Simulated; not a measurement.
**Run report: AlRu, geometry relaxation**

System: AlRu (Fm-3m, 2 atoms in the cell).
Method: DFT, LDA, PAW with the program's default frozen-core files, scalar-relativistic, no spin polarisation.

The structure was built on a prototype by a generator; it need not be a known phase. It belongs to a series of runs on one base structure; here: cell relaxed at zero pressure. Figures and captions count atoms from 1; the log counts them from 0 in places.

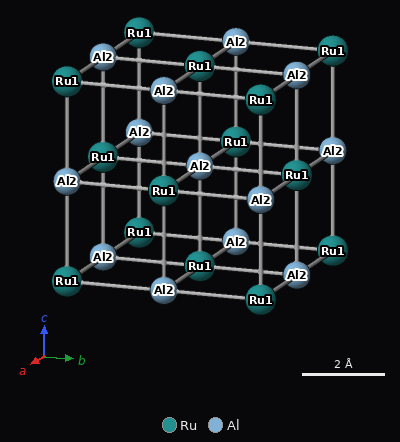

Fig. 1: The input geometry (ball-and-stick view of the cell 4 times as large as that of the calculation, set on its symmetry axes, seen slightly off an axis; atoms are numbered from 1 in the order of the input). Near neighbours in the crystal (not all of them lie inside the picture): Ru has 6 Al at 2.54 Å; Al has 6 Ru at 2.54 Å.

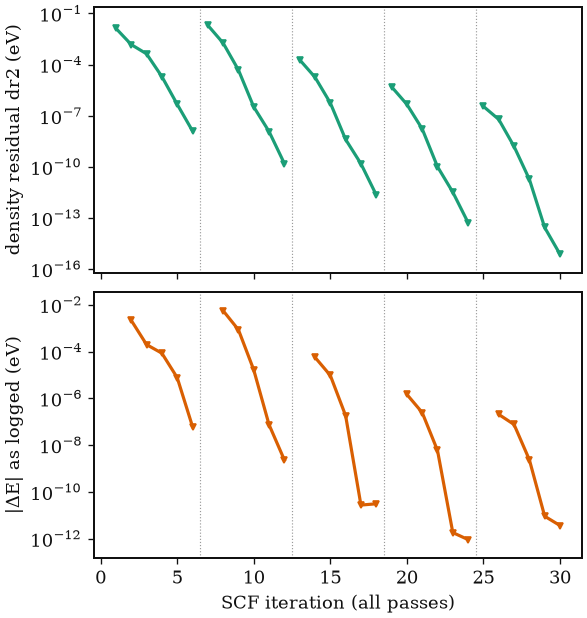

Fig. 2: Convergence of the self-consistent field: density residual dr2 and size of the energy change against the SCF iteration. The dotted lines part the SCF passes of the relaxation: geometry steps, rejected trials and re-solves on a re-selected basis. The 5 passes take 6 iterations each, 30 in all.

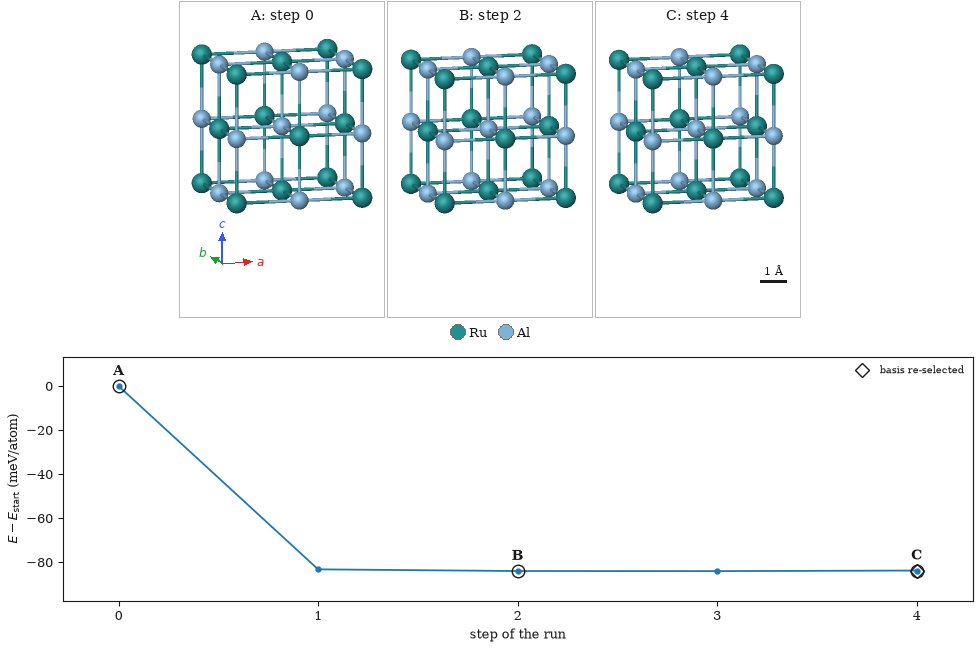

Fig. 3: Frames of the relaxation (ball-and-stick view of the cell 4 times as large as that of the calculation, set on its symmetry axes, seen slightly off an axis) above the curves, on which the letters mark them (the first geometry is step 0 here and step 1 in the log).

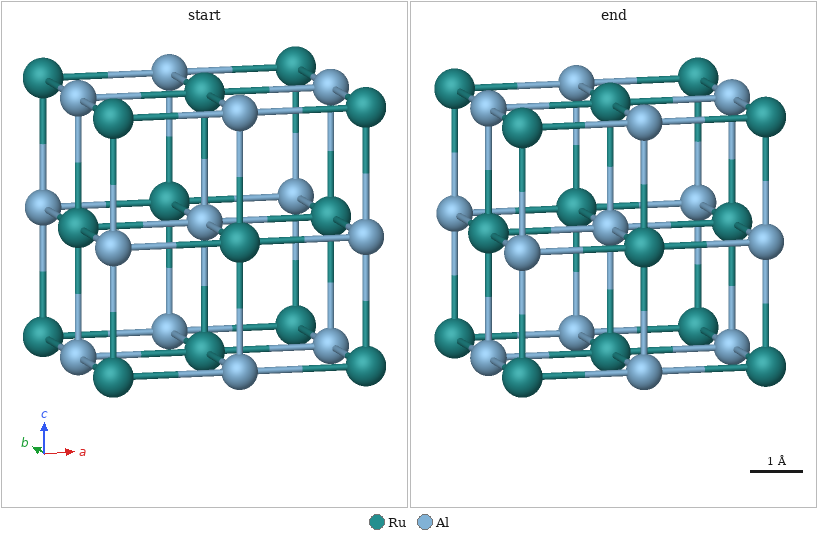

Fig. 4: Before (left) and after (right) the relaxation, at one scale (ball-and-stick view of the cell 4 times as large as that of the calculation, set on its symmetry axes, seen slightly off an axis). Over 3 geometry steps the energy falls by 84.0 meV per atom. All forces vanish by symmetry, so only the cell relaxes. Pressure: −14.36 GPa at the start and −0.02 GPa at the end. No atom moves by more than 0.005 Å relative to the cell. Cell: a = b = c 5.072 → 4.890 Å (−3.6 %). Volume −10.4 %. Distances before and after: Ru1–Al2 2.536 → 2.445 Å. The space group stays Fm-3m (No. 225). A last SCF at the same geometry on a re-selected plane-wave basis shifts the energy by +0.3 meV per atom. (Atoms are counted from 1 in the order of the input.)

The input that produced these results follows, with the program's output.

Input file:
```yaml
crystal:
  lattice:
    - [0.0, 2.5359338295, 2.5359338295]
    - [2.5359338295, 0.0, 2.5359338295]
    - [2.5359338295, 2.5359338295, 0.0]
  atoms:
    - { symbol: Ru, position: [0.0, 0.0, 0.0] }
    - { symbol: Al, position: [0.5, 0.5, 0.5] }
kpoints:
  mp_grid: { grid: [14, 14, 14] }
scf:
  occupations: { method: fermi_dirac, width: 0.05 }
hamiltonian:
  xc: lda
  pseudopotentials: { kind: paw }
output:
  forces: true
  stress: true
relax:
  f_tol: 0.005
  max_steps: 40
  cell: {}
```

Command:
```bash
dft run input.yaml --threads 1 --pin off --max-ram 2048MiB --backend cpu --events-out ev --progress --plain --runs-dir out
```

Output:
```
Engine: dft, x86_64-unknown-linux-gnu
Pseudopotentials: kind: paw
Pseudopotential: Ru, paw, valence charge 16, recommended cutoff 420 eV (normal), Ru.paw
Pseudopotential: Al, paw, valence charge 3, recommended cutoff 420 eV (normal), Al.paw
Functional definition: SPW92
  exchange = slater_x
  correlation = pw_c
Crystal: 2 atoms, lattice volume = 32.617 Å³
Basis set: ecut = 420 eV, 609 PW (Γ)
Bands: 14, of which v1, the nominal top of the filled ones, is band 10 counted from 1 (9 counted from 0)
Symmetry: 48 space group operations
Space group: Fm-3m (ITA 225), of the structure as read, at distance tolerance 3.2e-5 Å
k-points: 104 of 2744
Non-local potential: Ru, projectors of the file, l = 0: 3, l = 1: 2, l = 2: 2, l = 3: 1
Non-local potential: Al, projectors of the file, l = 0: 2, l = 1: 2, l = 2: 1
PAW form: soft (Blöchl's): semilocal exchange-correlation on the pseudo side does not see the compensation charge
PAW frozen core: Ru, regenerated for the run's functional, and the local potential with it (the file was generated under x = pbe(κ = 0.804, μ = 0.2195149727645171), c = pbe(β = 0.06672455060314922))
PAW frozen core: Al, regenerated for the run's functional, and the local potential with it (the file was generated under x = pbe(κ = 0.804, μ = 0.2195149727645171), c = pbe(β = 0.06672455060314922))
PAW one-centre angular grid: Ru, 590 points (default); XC on 64 Gauss nodes
PAW one-centre angular grid: Al, 110 points (default); XC on 64 Gauss nodes
Initial density: superposition of atomic densities (neutral atoms: chi_scale 0, normalization atom), corrected by the library's trained network
Initial wavefunctions: pseudopotential atomic-orbital guess
Functional: x = slater, c = lda
SCF iter   1: F=—  HF=-6270.613162 eV  |F-HF|=—  |Δ(HF+E_count)|=         —  Δρ=8.01e-3  dr2=1.32e-2  ethr=1.77e-3  ⟨swp⟩=5.1  Hψ=8032  notcnv=0
preconditioner: auto → Kerker (q_TF=auto, 2.493 Å⁻¹)  [metal: Δε(μ)=0.003 eV  Ē_g=7.415 eV  σ=0.050 eV  W_gap=0.02  n_scr=14 (ndim 8)  ℏωp=21.6 eV  f_vac=0.000  D(μ)=2.68/eV (n_scr^D=26)]
SCF iter   2: F=—  HF=-6270.611009 eV  |F-HF|=—  |Δ(HF+E_count)|=   2.15e-3  Δρ=3.73e-3  dr2=1.48e-3  ethr=6.96e-5  ⟨swp⟩=1.4  Hψ=2398  notcnv=0
SCF iter   3: F=—  HF=-6270.610811 eV  |F-HF|=—  |Δ(HF+E_count)|=   1.98e-4  Δρ=1.64e-3  dr2=4.23e-4  ethr=7.80e-6  ⟨swp⟩=1.3  Hψ=1489  notcnv=0
SCF iter   4: F=—  HF=-6270.610726 eV  |F-HF|=—  |Δ(HF+E_count)|=   8.49e-5  Δρ=2.36e-4  dr2=1.96e-5  ethr=2.22e-6  ⟨swp⟩=1.2  Hψ=1589  notcnv=0
SCF iter   5: F=—  HF=-6270.610718 eV  |F-HF|=—  |Δ(HF+E_count)|=   7.68e-6  Δρ=3.98e-5  dr2=4.65e-7  ethr=1.03e-7  ⟨swp⟩=2.4  Hψ=1870  notcnv=0
SCF iter   6: F=-6270.610718 eV  HF=-6270.610718 eV  |F-HF|=7.44e-9  |Δ(HF+E_count)|=   6.23e-8  Δρ=7.48e-6  dr2=1.27e-8  ethr=5.26e-10  ⟨swp⟩=4.0  Hψ=4647  notcnv=0
SCF 1 converged in 6 iterations: F = -6270.610718 eV  dr2 = 1.27e-8
  greatest PAW one-centre occupation: 1.000 electrons in one spin orbital (limit 2), on the Ru atom at site 0 (counted from 0), in its partial waves of l = 0
relax step   1: F+E_penalty+E_count = -6270.61071825 eV  Δ(F+E_penalty+E_count) = +0.000e0 eV  max|allowed force component| = 5.177e-31 eV/Å  Δτ_max = 0.0000 Å  P = -14.357 GPa  Ω = 32.617 Å³  (6 SCF iters, dr2 threshold 1.00e-7 eV, accepted)
Crystal: 2 atoms, lattice volume = 28.922 Å³
Basis set: ecut = 420 eV, 537 PW (Γ)
Initial density: handed on by an earlier stage of this run
Initial wavefunctions: those handed on with the density
iter 1 solved again at ethr=1.07e-4 eV; its pass at ethr=3.10e-3 eV (dr2=2.03e-2 eV) is discarded
SCF iter   1: F=—  HF=-6270.783539 eV  |F-HF|=—  |Δ(HF+E_count)|=         —  Δρ=7.56e-3  dr2=2.01e-2  ethr=1.07e-4  ⟨swp⟩=1.0  Hψ=9677  notcnv=0
preconditioner: auto → none  [metal: Δε(μ)=0.015 eV  Ē_g=8.240 eV  σ=0.050 eV  W_gap=0.07  n_scr=8 (ndim 8)  ℏωp=22.9 eV  f_vac=0.000  D(μ)=2.30/eV (n_scr^D=26)]
SCF iter   2: F=—  HF=-6270.777959 eV  |F-HF|=—  |Δ(HF+E_count)|=   5.58e-3  Δρ=2.63e-3  dr2=1.82e-3  ethr=1.06e-4  ⟨swp⟩=2.5  Hψ=2187  notcnv=0
SCF iter   3: F=—  HF=-6270.777107 eV  |F-HF|=—  |Δ(HF+E_count)|=   8.52e-4  Δρ=4.24e-4  dr2=4.79e-5  ethr=9.57e-6  ⟨swp⟩=2.2  Hψ=1804  notcnv=0
SCF iter   4: F=—  HF=-6270.777091 eV  |F-HF|=—  |Δ(HF+E_count)|=   1.64e-5  Δρ=5.10e-5  dr2=3.24e-7  ethr=2.52e-7  ⟨swp⟩=2.1  Hψ=1949  notcnv=0
iter 5 did not close the SCF: its close was put off for the readings that it lacked (scf_convergence_deferred on its scf_iter line)
SCF iter   5: F=-6270.777091 eV  HF=-6270.777091 eV  |F-HF|=1.06e-8  |Δ(HF+E_count)|=   7.41e-8  Δρ=7.65e-6  dr2=1.17e-8  ethr=1.70e-9  ⟨swp⟩=2.1  Hψ=2374  notcnv=0
SCF iter   6: F=-6270.777091 eV  HF=-6270.777091 eV  |F-HF|=6.91e-11  |Δ(HF+E_count)|=   2.32e-9  Δρ=1.42e-6  dr2=1.55e-10  ethr=6.18e-11  ⟨swp⟩=1.6  Hψ=4331  notcnv=0
SCF 2 converged in 6 iterations: F = -6270.777091 eV  dr2 = 1.55e-10
relax step   2: F+E_penalty+E_count = -6270.77709087 eV  Δ(F+E_penalty+E_count) = -1.664e-1 eV  max|allowed force component| = 4.175e-31 eV/Å  Δτ_max = 0.0000 Å  P = +1.777 GPa  Ω = 28.922 Å³  energy of the carried Pulay correction = +8.008e-4 eV  (6 SCF iters, dr2 threshold 2.00e-7 eV, accepted)
Crystal: 2 atoms, lattice volume = 29.288 Å³
iter 1 solved again at ethr=8.54e-7 eV; its pass at ethr=3.10e-3 eV (dr2=1.62e-4 eV) is discarded
SCF iter   1: F=—  HF=-6270.778688 eV  |F-HF|=—  |Δ(HF+E_count)|=         —  Δρ=7.45e-4  dr2=1.89e-4  ethr=8.54e-7  ⟨swp⟩=2.0  Hψ=9196  notcnv=0
preconditioner: auto → none  [metal: Δε(μ)=0.005 eV  Ē_g=8.183 eV  σ=0.050 eV  W_gap=0.03  n_scr=8 (ndim 8)  ℏωp=22.8 eV  f_vac=0.000  D(μ)=2.30/eV (n_scr^D=26)]
SCF iter   2: F=—  HF=-6270.778631 eV  |F-HF|=—  |Δ(HF+E_count)|=   5.67e-5  Δρ=2.73e-4  dr2=1.80e-5  ethr=8.54e-7  ⟨swp⟩=2.2  Hψ=1848  notcnv=0
SCF iter   3: F=—  HF=-6270.778622 eV  |F-HF|=—  |Δ(HF+E_count)|=   9.56e-6  Δρ=4.43e-5  dr2=5.57e-7  ethr=9.46e-8  ⟨swp⟩=2.1  Hψ=1822  notcnv=0
iter 4 did not close the SCF: its close was put off for the readings that it lacked (scf_convergence_deferred on its scf_iter line)
SCF iter   4: F=-6270.778622 eV  HF=-6270.778622 eV  |F-HF|=9.26e-10  |Δ(HF+E_count)|=   1.82e-7  Δρ=5.44e-6  dr2=4.01e-9  ethr=2.93e-9  ⟨swp⟩=2.1  Hψ=1981  notcnv=0
iter 5 did not close the SCF: its close was put off for the readings that it lacked (scf_convergence_deferred on its scf_iter line)
SCF iter   5: F=-6270.778622 eV  HF=-6270.778622 eV  |F-HF|=1.36e-10  |Δ(HF+E_count)|=  2.73e-11  Δρ=8.91e-7  dr2=1.51e-10  ethr=2.11e-11  ⟨swp⟩=2.1  Hψ=2334  notcnv=0
SCF iter   6: F=-6270.778622 eV  HF=-6270.778622 eV  |F-HF|=9.09e-13  |Δ(HF+E_count)|=  3.09e-11  Δρ=1.63e-7  dr2=2.24e-12  ethr=1.00e-12  ⟨swp⟩=1.0  Hψ=4170  notcnv=0
SCF 3 converged in 6 iterations: F = -6270.778622 eV  dr2 = 2.24e-12
relax step   3: F+E_penalty+E_count = -6270.77862155 eV  Δ(F+E_penalty+E_count) = -1.531e-3 eV  max|allowed force component| = 2.235e-30 eV/Å  Δτ_max = 0.0000 Å  P = -0.337 GPa  Ω = 29.288 Å³  energy of the carried Pulay correction = +7.174e-4 eV  (6 SCF iters, dr2 threshold 2.00e-7 eV, accepted)
Crystal: 2 atoms, lattice volume = 29.229 Å³
iter 1 solved again at ethr=2.56e-8 eV; its pass at ethr=3.10e-3 eV (dr2=4.87e-6 eV) is discarded
SCF iter   1: F=—  HF=-6270.778700 eV  |F-HF|=—  |Δ(HF+E_count)|=         —  Δρ=1.20e-4  dr2=4.95e-6  ethr=2.56e-8  ⟨swp⟩=2.0  Hψ=8869  notcnv=0
preconditioner: auto → none  [metal: Δε(μ)=0.006 eV  Ē_g=8.195 eV  σ=0.050 eV  W_gap=0.03  n_scr=8 (ndim 8)  ℏωp=22.8 eV  f_vac=0.000  D(μ)=2.29/eV (n_scr^D=26)]
SCF iter   2: F=—  HF=-6270.778698 eV  |F-HF|=—  |Δ(HF+E_count)|=   1.47e-6  Δρ=4.37e-5  dr2=4.60e-7  ethr=2.56e-8  ⟨swp⟩=2.2  Hψ=1863  notcnv=0
iter 3 did not close the SCF: its close was put off for the readings that it lacked (scf_convergence_deferred on its scf_iter line)
SCF iter   3: F=-6270.778698 eV  HF=-6270.778698 eV  |F-HF|=1.60e-8  |Δ(HF+E_count)|=   2.47e-7  Δρ=7.58e-6  dr2=1.68e-8  ethr=2.42e-9  ⟨swp⟩=2.2  Hψ=1826  notcnv=0
iter 4 did not close the SCF: its close was put off for the readings that it lacked (scf_convergence_deferred on its scf_iter line)
SCF iter   4: F=-6270.778698 eV  HF=-6270.778698 eV  |F-HF|=1.27e-11  |Δ(HF+E_count)|=   5.91e-9  Δρ=8.99e-7  dr2=1.01e-10  ethr=8.85e-11  ⟨swp⟩=2.2  Hψ=2050  notcnv=0
iter 5 did not close the SCF: its close was put off for the readings that it lacked (scf_convergence_deferred on its scf_iter line)
SCF iter   5: F=-6270.778698 eV  HF=-6270.778698 eV  |F-HF|=1.82e-12  |Δ(HF+E_count)|=  1.82e-12  Δρ=1.42e-7  dr2=3.23e-12  ethr=1.00e-12  ⟨swp⟩=2.2  Hψ=2064  notcnv=0
SCF iter   6: F=-6270.778698 eV  HF=-6270.778698 eV  |F-HF|=1.82e-12  |Δ(HF+E_count)|=  9.09e-13  Δρ=2.33e-8  dr2=5.24e-14  ethr=1.00e-12  ⟨swp⟩=1.0  Hψ=3328  notcnv=0
SCF 4 converged in 6 iterations: F = -6270.778698 eV  dr2 = 5.24e-14
relax step   4: F+E_penalty+E_count = -6270.77869811 eV  Δ(F+E_penalty+E_count) = -7.656e-5 eV  max|allowed force component| = 7.396e-32 eV/Å  Δτ_max = 0.0000 Å  P = -0.006 GPa  Ω = 29.229 Å³  energy of the carried Pulay correction = +7.308e-4 eV  (6 SCF iters, dr2 threshold 2.00e-7 eV, accepted)
Initial wavefunctions: pseudopotential atomic-orbital guess (no wavefunctions were taken with the density)
iter 1 solved again at ethr=1.68e-8 eV; its pass at ethr=3.10e-3 eV (dr2=3.19e-6 eV) is discarded
SCF iter   1: F=—  HF=-6270.778179 eV  |F-HF|=—  |Δ(HF+E_count)|=         —  Δρ=9.86e-5  dr2=3.48e-7  ethr=1.68e-8  ⟨swp⟩=3.0  Hψ=12066  notcnv=0
preconditioner: auto → none  [metal: Δε(μ)=0.006 eV  Ē_g=8.196 eV  σ=0.050 eV  W_gap=0.03  n_scr=8 (ndim 8)  ℏωp=22.8 eV  f_vac=0.000  D(μ)=2.29/eV (n_scr^D=26)]
SCF iter   2: F=—  HF=-6270.778179 eV  |F-HF|=—  |Δ(HF+E_count)|=   2.05e-7  Δρ=4.72e-5  dr2=6.02e-8  ethr=1.83e-9  ⟨swp⟩=2.0  Hψ=2450  notcnv=0
SCF iter   3: F=—  HF=-6270.778179 eV  |F-HF|=—  |Δ(HF+E_count)|=   7.60e-8  Δρ=7.50e-6  dr2=1.56e-9  ethr=3.17e-10  ⟨swp⟩=1.0  Hψ=1456  notcnv=0
iter 4 did not close the SCF: its close was put off for the readings that it lacked (scf_convergence_deferred on its scf_iter line)
SCF iter   4: F=-6270.778179 eV  HF=-6270.778179 eV  |F-HF|=6.37e-12  |Δ(HF+E_count)|=   2.36e-9  Δρ=4.70e-7  dr2=1.84e-11  ethr=8.21e-12  ⟨swp⟩=2.6  Hψ=2229  notcnv=0
iter 5 did not close the SCF: its close was put off for the readings that it lacked (scf_convergence_deferred on its scf_iter line)
SCF iter   5: F=-6270.778179 eV  HF=-6270.778179 eV  |F-HF|=1.82e-12  |Δ(HF+E_count)|=  9.09e-12  Δρ=1.51e-8  dr2=2.73e-14  ethr=1.00e-12  ⟨swp⟩=1.0  Hψ=1456  notcnv=0
SCF iter   6: F=-6270.778179 eV  HF=-6270.778179 eV  |F-HF|=1.82e-12  |Δ(HF+E_count)|=  3.64e-12  Δρ=3.25e-9  dr2=7.40e-16  ethr=1.00e-12  ⟨swp⟩=3.0  Hψ=4903  notcnv=0
SCF 5 converged in 6 iterations: F = -6270.778179 eV  dr2 = 7.40e-16
relax step   5: F+E_penalty+E_count = -6270.77817880 eV  Δ(F+E_penalty+E_count) = +5.193e-4 eV  max|allowed force component| = 2.465e-32 eV/Å  Δτ_max = 0.0000 Å  P = -0.020 GPa  Ω = 29.229 Å³  stress off target by 1.96e-2 GPa  SCF on the basis re-selected at this cell (its energy is not comparable with the rows above)  (6 SCF iters)
basis re-selected at this cell: Δ(F+E_penalty+E_count) = +5.193e-4 eV, ΔP = -0.014 GPa vs the last step (what re-selecting the basis moved, of the pressure what is left beyond the Pulay correction that the steps carried, after the strain that the cell walked since its last selection, with what the two solves' SCF thresholds leave and, on support functions, any second-order correction that the steps lacked; it is no measure of the basis error at this ecutwfc). This SCF's stress stands 1.96e-2 GPa from its target on what of the cell is left free (relax.cell.stress_tol is 5.00e-2 GPa) and its largest allowed force component is 2.47e-32 eV/Å (relax.f_tol is 5.00e-3 eV/Å): within both
SCF converged after 6 iterations
Free energy (F): -6270.778179 eV
Harris-Foulkes:  -6270.778179 eV  (|F-HF|=1.82e-12)
Internal energy: -6270.760018 eV  (E = F + TS)
E sigma→0 (E₀):  -6270.769099 eV
Entropy (-TS):   -0.018160 eV (-9.080 meV/atom)
Fermi energy:    14.436855 eV
--- Per-component energies (eV) ---
  E_band       = -152.596355
  E_kinetic    = 545.360132
  E_local      = -1881.641479  (includes V_loc(G=0)·N_el)
  E_nonlocal   = 364.532252
  E_hartree    = 660.352572
  E_xc         = -229.710501
  E_vxc        = -269.194238  (∫ρ·V_xc dr)
  E_paw        = -3787.269293  (= ΣΔE_a)
  E_vpaw       = -232.357926  (= ΣTr[D̂ρ^β])
  E_aug_tail   = -0.000240  (compensation charges beyond the density's cutoff)
  E_ewald      = -1943.010863
  E_core_change = 0.627401  (= ΣΔE_core)
  E_smearing   = -0.018160  (= −TS)
  E_closure    = 0.000000  (closes the sum)
  Σ components = -6270.778179   (vs F -6270.778179, Δ=0.00e0)
--- Forces (eV/Å), atoms counted from 1 ---
  atom   1  Ru     0.00000000     0.00000000     0.00000000
  atom   2  Al     0.00000000     0.00000000     0.00000000
  max |Σ_I F_I| component: 1.85e-31 eV/Å
--- Stress (GPa, compression-positive) ---
       -0.019583       0.000000      -0.000000
       -0.000000      -0.019583      -0.000000
        0.000000      -0.000000      -0.019583
  P = ⅓ Tr σ = -0.0196 GPa (-0.196 kbar)
--- Relaxed structure (4 steps of the walk, 4 accepted, 1 SCFs on fresh bases) ---
  F+E_penalty+E_count = -6270.77817880 eV   max|allowed force component| = 2.465e-32 eV/Å   (the final SCF, on the basis selected at the relaxed cell)
  cell:  # Å, volume = 29.2287 Å³
    - [2.178271544062865e-33, 2.444892736720942, 2.444892736720942]
    - [2.4448927367209423, 5.2227563337179825e-34, 2.444892736720942]
    - [2.4448927367209423, 2.444892736720942, 1.7579033513489788e-33]
  atoms:
    - { symbol: Ru, position: [-6.328799283531566e-36, 3.9554995522067185e-36, 7.119899193973271e-36] }
    - { symbol: Al, position: [0.5, 0.5, 0.5] }
```

Trajectory as extended XYZ (Å, eV, eV/Å), 5 frames, from step=1 to step=5:
```
2
Lattice="0.0000 2.5359 2.5359 2.5359 0.0000 2.5359 2.5359 2.5359 0.0000" Properties=species:S:1:pos:R:3:forces:R:3 step=1 energy=-6270.61072 pressure_GPa=-14.36
Ru    0.0000    0.0000    0.0000    0.0000   0.0000   0.0000
Al    2.5359    2.5359    2.5359    0.0000   0.0000   0.0000
2
Lattice="0.0000 2.4363 2.4363 2.4363 0.0000 2.4363 2.4363 2.4363 0.0000" Properties=species:S:1:pos:R:3:forces:R:3 step=2 energy=-6270.77709 pressure_GPa=1.78
Ru    0.0000    0.0000    0.0000    0.0000   0.0000   0.0000
Al    2.4363    2.4363    2.4363    0.0000   0.0000   0.0000
2
Lattice="0.0000 2.4465 2.4465 2.4465 0.0000 2.4465 2.4465 2.4465 0.0000" Properties=species:S:1:pos:R:3:forces:R:3 step=3 energy=-6270.77862 pressure_GPa=-0.34
Ru    0.0000    0.0000    0.0000    0.0000   0.0000   0.0000
Al    2.4465    2.4465    2.4465    0.0000   0.0000   0.0000
2
Lattice="0.0000 2.4449 2.4449 2.4449 0.0000 2.4449 2.4449 2.4449 0.0000" Properties=species:S:1:pos:R:3:forces:R:3 step=4 energy=-6270.77870 pressure_GPa=-0.01
Ru    0.0000    0.0000    0.0000    0.0000   0.0000   0.0000
Al    2.4449    2.4449    2.4449    0.0000   0.0000   0.0000
2
Lattice="0.0000 2.4449 2.4449 2.4449 0.0000 2.4449 2.4449 2.4449 0.0000" Properties=species:S:1:pos:R:3:forces:R:3 step=5 energy=-6270.77818 pressure_GPa=-0.02
Ru    0.0000    0.0000    0.0000    0.0000   0.0000   0.0000
Al    2.4449    2.4449    2.4449    0.0000   0.0000   0.0000
```

Key numbers:

```tsv
quantity	value
outcome	converged
space group (tolerance 0.01 Å)	Fm-3m (225)
electrons treated	19
free energy	−6270.7782 eV
Fermi energy	14.437 eV
pressure	−0.02 GPa
final volume	29.23 Å³
largest force (length of the vector) at the end	under 0.001 eV/Å
final cell	a = 3.458 Å, b = 3.458 Å, c = 3.458 Å, α = 60.00°, β = 60.00°, γ = 60.00°
hardware	1 thread of Intel Xeon (Granite Rapids), 64 GiB of memory available, shared host
wall time	4.7 s
peak memory	0.38 GiB
```
